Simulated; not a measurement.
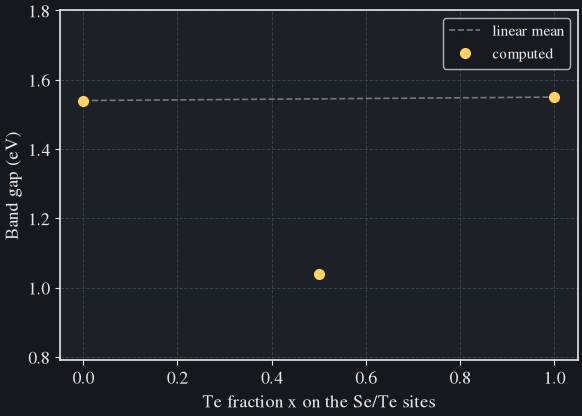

Band gap against composition for ordered alloys between CdSe (x = 0) and CdTe (x = 1) on the wurtzite lattice, each cell relaxed with r2SCAN. Gaps are the smallest over the k points computed, and direct or indirect in the zone of each ordered cell. HSE06, built-in PAW set, no spin polarisation, no spin-orbit coupling.

How large is the bowing?

Answer. With b = (linear mean − gap)/[x(1 − x)], the cells give 2.0 eV for Cd$_{2}$TeSe (P3m1).

| cell | x | atoms | space group | volume (Å³/atom) | gap (eV) | kind |
| --- | --- | --- | --- | --- | --- | --- |
| CdSe | 0.00 | 4 | P6_3mc | 28.87 | 1.54 | direct |
| Cd$_{2}$TeSe | 0.50 | 4 | P3m1 | 32.03 | 1.04 | direct |
| CdTe | 1.00 | 4 | P6_3mc | 35.32 | 1.55 | direct |

The end compounds differ by 7.0 % in lattice parameter (cube root of the volume). Small ordered cells aren't random alloys; their gaps depend on the ordering. The PAW data sets were made with another functional. Spin-orbit coupling is left out, which matters for Te and Se. Cd$_{2}$TeSe: the k mesh is coarse, so the values aren't converged, least of all with exact exchange. Cd$_{2}$TeSe: the cell was built by a generator and needn't be a form met in nature. CdTe: the k mesh is thin for exact exchange. The usual form of CdTe is zincblende.

Time and hardware: 3 timed runs behind this (HSE06 single point; inputs of 4 atoms) took 86 s to 3 min of wall time each, on 2 to 4 threads of various Arm Neoverse and Intel Xeon processors. Launch command of the longest: `dft run input.yaml --threads 4 --pin off --max-ram 4608MiB --backend cpu --events-out ev --progress --plain --runs-dir out`. The hosts were shared, so the times are rough. The program was a development build.
